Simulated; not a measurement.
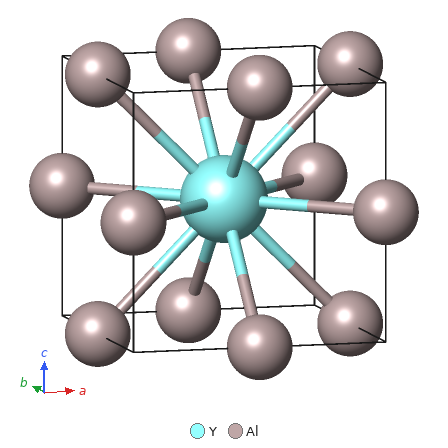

System: YAl₃, space group Pm-3m (No. 221) (cell built by us, not taken from a database). The picture shows the cell.

Input file:
```
crystal:
  lattice:
    - [4.2627950826, 0.0, 0.0]
    - [0.0, 4.2627950826, 0.0]
    - [0.0, 0.0, 4.2627950826]
  atoms:
    - { symbol: "Y", position: [0.5, 0.5, 0.5] }
    - { symbol: Al, position: [0.5, 0.0, 0.0] }
    - { symbol: Al, position: [0.0, 0.0, 0.5] }
    - { symbol: Al, position: [0.0, 0.5, 0.0] }
basis:
  ecutwfc: 420
kpoints:
  mp_grid: { grid: [12, 12, 12] }
hamiltonian:
  xc: pbe
scf:
  occupations: { method: fermi_dirac, width: 0.15 }
output:
  eigenvalues: true
phonons:
  method: dfpt
  eigenvectors: true
  qmesh: [2, 2, 2]
  temperatures: { t_max: 1000, t_step: 100 }
  qpath:
    path:
      - [[0.0, 0.0, 0.0], [0.0, 0.5, 0.0], [0.5, 0.5, 0.0], [0.0, 0.0, 0.0], [0.5, 0.5, 0.5], [0.0, 0.5, 0.0]]
      - [[0.5, 0.5, 0.5], [0.5, 0.5, 0.0]]
    npoints: 8
```

Launched with:
```bash
dft run input.yaml --threads 1 --pin off --max-ram 2560MiB --backend cpu --events-out ev --progress --plain --runs-dir out
```

Calculation: harmonic phonon frequencies at the irreducible points of a q mesh with atoms at rest in the given cell, q in fractions of the reciprocal cell vectors, no long-range term at q = 0, imaginary frequencies are negative, the first points where there are many; plane waves with PAW datasets. Level: PBE, no spin polarisation.

wave cutoff 420 eV; k mesh 12×12×12; occupations Fermi–Dirac; smearing width 0.15 eV; pressure 0 GPa; phonon method linear response; q mesh 2×2×2.

Describe the result: the phonon frequencies at several wave vectors (in fractions of the reciprocal vectors of the given cell).

No frequency is imaginary, so the structure is stable to these displacements at the wave vectors computed. The highest mode among the wave vectors computed lies at 296.4 cm⁻¹, at (−0.5 −0.5 −0.5).

```tsv
at	frequency (cm⁻¹)
(0 0 0)	0.0
(0 0 0)	0.0
(0 0 0)	0.0
(0 0 0)	170.3
(0 0 0)	170.3
(0 0 0)	170.3
(0 0 0)	240.4
(0 0 0)	240.4
(0 0 0)	240.4
(0 0 0)	288.4
(0 0 0)	288.4
(0 0 0)	288.4
(0 0 -0.5)	134.2
(0 0 -0.5)	134.2
(0 0 -0.5)	156.7
(0 0 -0.5)	156.7
(0 0 -0.5)	176.9
(0 0 -0.5)	179.5
(0 0 -0.5)	246.2
(0 0 -0.5)	246.2
(0 0 -0.5)	251.1
(0 0 -0.5)	258.2
(0 0 -0.5)	272.1
(0 0 -0.5)	272.1
(0 -0.5 -0.5)	123.6
(0 -0.5 -0.5)	144.4
(0 -0.5 -0.5)	144.4
(0 -0.5 -0.5)	167.9
(0 -0.5 -0.5)	179.3
(0 -0.5 -0.5)	184.7
(0 -0.5 -0.5)	229.4
(0 -0.5 -0.5)	234.2
(0 -0.5 -0.5)	234.2
(0 -0.5 -0.5)	269.0
(0 -0.5 -0.5)	279.4
(0 -0.5 -0.5)	279.4
(-0.5 -0.5 -0.5)	95.1
(-0.5 -0.5 -0.5)	95.1
(-0.5 -0.5 -0.5)	123.4
(-0.5 -0.5 -0.5)	123.4
(-0.5 -0.5 -0.5)	123.4
(-0.5 -0.5 -0.5)	195.4
(-0.5 -0.5 -0.5)	239.1
(-0.5 -0.5 -0.5)	239.1
(-0.5 -0.5 -0.5)	239.1
(-0.5 -0.5 -0.5)	296.4
(-0.5 -0.5 -0.5)	296.4
(-0.5 -0.5 -0.5)	296.4
```

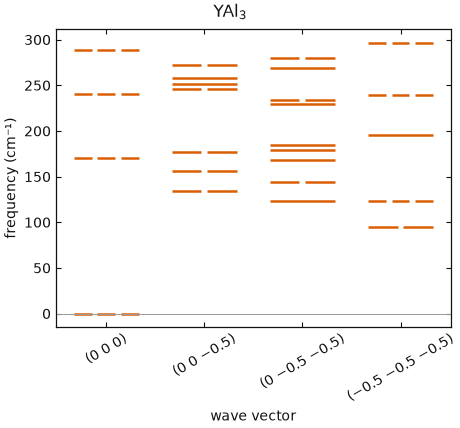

Imaginary frequencies are drawn as negative.

Caveats: metal sensitive to the k mesh.

The PBE phonon run behind this took 22 min of wall time on one thread of AMD EPYC (Zen 3), with a peak memory of 1.2 GiB. The host was shared with other jobs. The program was a development build.
